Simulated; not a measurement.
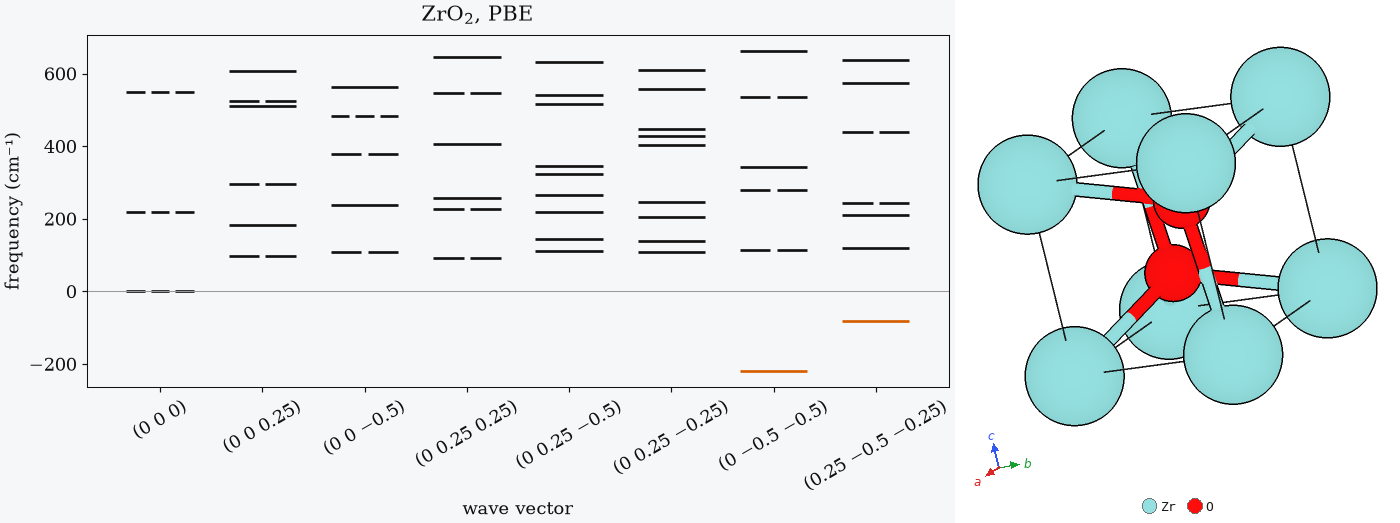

The plot gives the computed phonon frequencies at several wave vectors (in fractions of the reciprocal vectors of the given cell) for ZrO₂, space group Fm-3m (No. 225) (cell built by us, not taken from a database). Imaginary frequencies are drawn as negative. The cell is drawn beside the plot.

Structure:
```xyz
3
Lattice="0.0000 2.5579 2.5579 2.5579 0.0000 2.5579 2.5579 2.5579 0.0000" Properties=species:S:1:pos:R:3 pbc="T T T"
Zr    0.0000    0.0000    0.0000
O     3.8369    3.8369    3.8369
O     1.2790    1.2790    1.2790
```

Computed with an electronic-structure code: harmonic phonon frequencies at the irreducible points of a q mesh with atoms at rest in the given cell, q in fractions of the reciprocal cell vectors, no long-range term at q = 0, imaginary frequencies are negative, the first points where there are many; plane waves with PAW datasets. Level: PBE, no spin polarisation.

- wave cutoff: 420 eV
- k mesh: 8×8×8
- occupations: fixed
- pressure: 0 GPa
- phonon method: linear response
- q mesh: 4×4×4

Question: Is the structure dynamically stable by these modes?

Answer: Two modes are imaginary at (0 −0.5 −0.5) and (0.25 −0.5 −0.25), the softest at 220.4i cm⁻¹, so the structure is dynamically unstable.

Question: What is the highest frequency?

Answer: The highest mode among the wave vectors computed lies at 662.7 cm⁻¹, at (0 −0.5 −0.5) (at the zone centre itself the field of polar modes is left out).

Keep in mind: vibrations at or below zero.

Cost: the PBE phonon run behind this took 4.9 min of wall time on one thread of Arm Neoverse V1, with a peak memory of 0.94 GiB. Command: `dft run input.yaml --threads 1 --pin off --max-ram 2560MiB --backend cpu --events-out ev --progress --plain --runs-dir out`. The host was shared, so the time is rough. The program was a development build.
